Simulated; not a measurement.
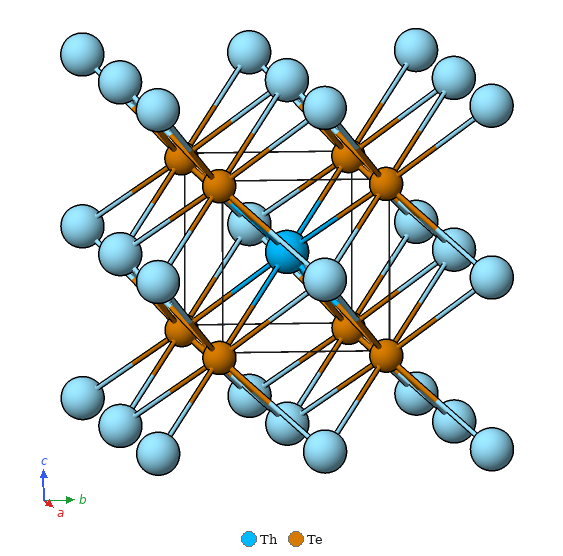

The structure above is drawn in ball-and-stick style and viewed slightly off an axis. Lines trace the edges of the unit cell. Every bond is drawn to its end, so some atoms lie outside the box, in fainter colours.

Unit-cell dimensions: a = 3.87 Å, b = 3.77 Å, c = 3.83 Å, α = 91.37°, β = 90.28°, γ = 90.66°.

Determine the stoichiometry.

Answer. ThTe. The cell holds 1 Th, 1 Te, counting shared atoms by their share.

Which atoms are bonded to Te?

Answer. Eight Th in a distorted cubic arrangement at about 3.1 to 3.5 Å.

What lies around Th?

Answer. Eight Te in a distorted cubic arrangement at about 3.1 to 3.5 Å.

Is the bonded network molecular, chain-like, layered or three-dimensional?

Answer. The bonds build a three-dimensional framework.

If the small displacements are ignored, what structure is it?

Answer. It is a distorted form of a primitive cubic structure, space group Pm-3m (No. 221) within 0.60 Å: caesium chloride (CsCl, B2) type.

Its origin is a structure type known for this compound. The cell was then strained or its atoms displaced on purpose. It was run through an electronic-structure code as a DFT input.

At this level of theory the cell isn't at rest (force components up to 0.9 eV/Å), so its distances can differ from those at equilibrium, the more so the softer the solid.

Time and hardware: a run of the PBE single point behind this (2 atoms in its input) took 8.7 s of wall time on 2 threads (processor not recorded). Launch command: `dft run input.yaml --threads 2 --pin off --max-ram 2662MiB --backend cpu --events-out ev --progress --plain --runs-dir out`. The program was a development build.
